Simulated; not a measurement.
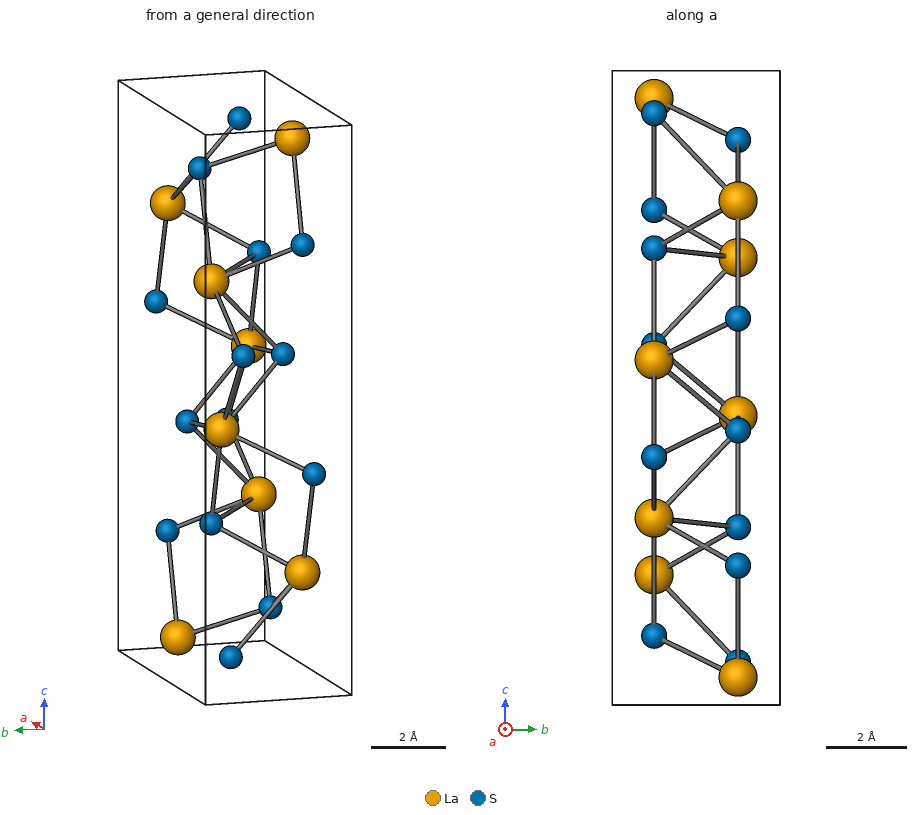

A ball-and-stick rendering, viewed from a general direction and along the a axis. The box is the conventional unit cell; atoms on or close to its faces, edges and corners are drawn wherever they repeat.

The box has a = 7.66 Å, b = 4.22 Å, c = 15.95 Å, α = 90.00°, β = 90.00°, γ = 90.00°.

Q: Work out the formula from the picture.

A: La2S3. The cell holds 8 La, 12 S, counting shared atoms by their share.

Q: What is the space group?

A: Pnma (No. 62), with La on 4c, La on 4c, S on 4c, S on 4c and S on 4c.

Q: Is the bonded network molecular, chain-like, layered or three-dimensional?

A: The bonds build a three-dimensional framework.

Starting structure: a structure as deposited in the Crystallography Open Database. Earlier steps of the study may have refined or changed the cell and positions. A calculation with the program used it as input.

The run behind this (20 atoms in its input) took 83 s (wall time) on one thread (processor not recorded). Launch command: `dft run input.yaml --threads 1 --pin off --max-ram 3072MiB --backend cpu --events-out ev --progress --plain --runs-dir out`. The program was a development build.
